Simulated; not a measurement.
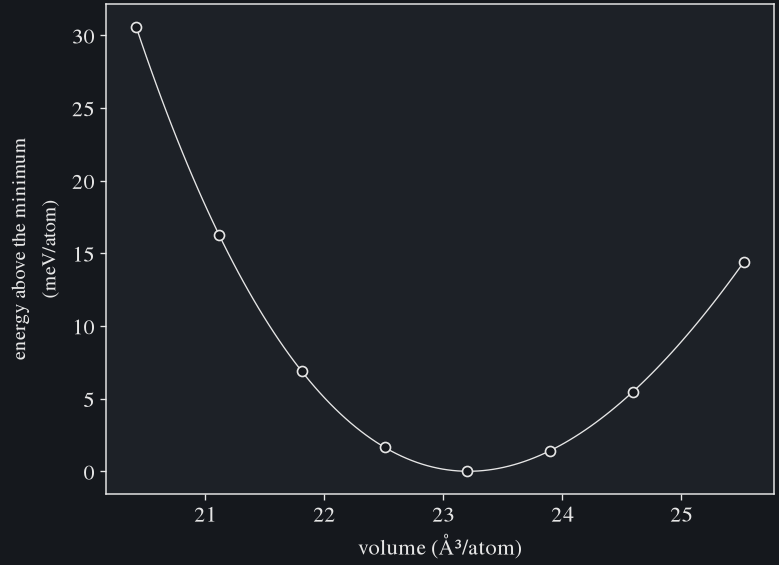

The figure shows the energy above the minimum against volume for SiS₂, space group I-42d (No. 122) (cell built by us, not taken from a database).

The given structure:
```
Si S
1.0
    -2.82787    2.82787    4.35218
     2.82787   -2.82787    4.35218
     2.82787    2.82787   -4.35218
Si S
2 4
Cartesian
  0.0000 2.8279 2.1761
  0.0000 0.0000 0.0000
  1.4139 1.6205 3.2641
  1.4139 1.2074 -1.0880
  1.2074 4.2418 1.0880
  1.6205 -1.4139 5.4402
```

Computed with an electronic-structure code: third-order Birch-Murnaghan fit to density functional energies at scaled volumes of the given relaxed cell, shape and atoms relaxed at each volume; energies count from the fitted minimum; plane waves with PAW datasets, Γ-centred k mesh. Level: PBE, no spin polarisation.

```csv
setting,value
wave cutoff,420 eV
k mesh,6×6×6
occupations,Gaussian
smearing width,0.02 eV
```

Give the fitted equation-of-state parameters.

Answer. A third-order Birch–Murnaghan fit gives V0 = 23.21 Å³/atom, B0 = 23.5 GPa and B′ = 4.1.

Wall times with 6 atoms in the input, where recorded: PBE cell relaxation, 31 s; PBE fixed-volume relaxation (6 runs), 32 to 46 s each. They ran on one thread of Arm Neoverse V2. Each time covers all that its run computed. The hosts were shared with other jobs. The program was a development build.
